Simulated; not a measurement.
PtS

```
Pt S
1.0
     3.73894    0.00000    0.00000
    -1.86947    3.23802    0.00000
     0.00000    0.00000    5.57100
Pt S
2 2
Direct
  0.00000 0.00000 0.00000
  0.00000 0.00000 0.50000
  0.33333 0.66667 0.25000
  0.66667 0.33333 0.75000
```

Space group P6₃/mmc (the run itself found P-3m1); started from the NiAs prototype, which need not be the ambient phase; the program warned that a starting moment wasn't kept; spin-polarised, but the moments vanished.

All numbers below come from DFT PBE, scalar-relativistic, plane waves, PAW.

### What can the converged valence pseudo-density and electron localisation function tell about the bonding?

Pt–S (2.57 Å): the density is about 0.46 e/Å³ at the midpoint; the ELF peaks at about 0.85 in the valence shell of S, 0.8 Å from its nucleus, and drops to about 0.25 between the two atoms.

### Does the calculation make it a metal, or give it a gap?

It has no gap at the Fermi level in this calculation; for some compounds with open d or f shells that is a failure of the functional, or of the magnetic order tried, and not a property.

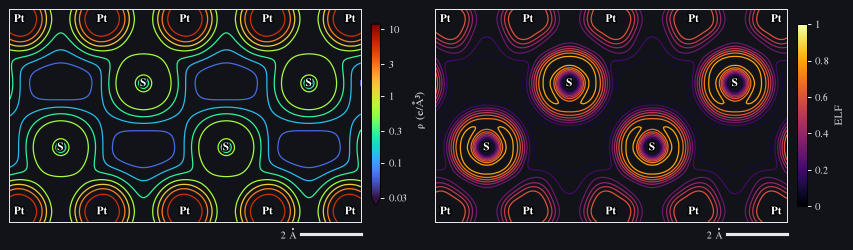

Computed valence pseudo-density and electron localisation function on the (110) plane of the conventional cell, in this order. 

The density is the valence pseudo-density of a PAW calculation; it isn't the true density close to the nuclei.

The PBE single point behind this (4 atoms in its input) took 8.1 s of wall time on 2 threads of AMD EPYC 9R45 (Zen 5), with a peak memory of 0.68 GiB. Command: `dft run input.yaml --threads 2 --pin off --max-ram 2662MiB --backend cpu --events-out ev --progress --plain --runs-dir out`. The host was shared, and the program was a development build.
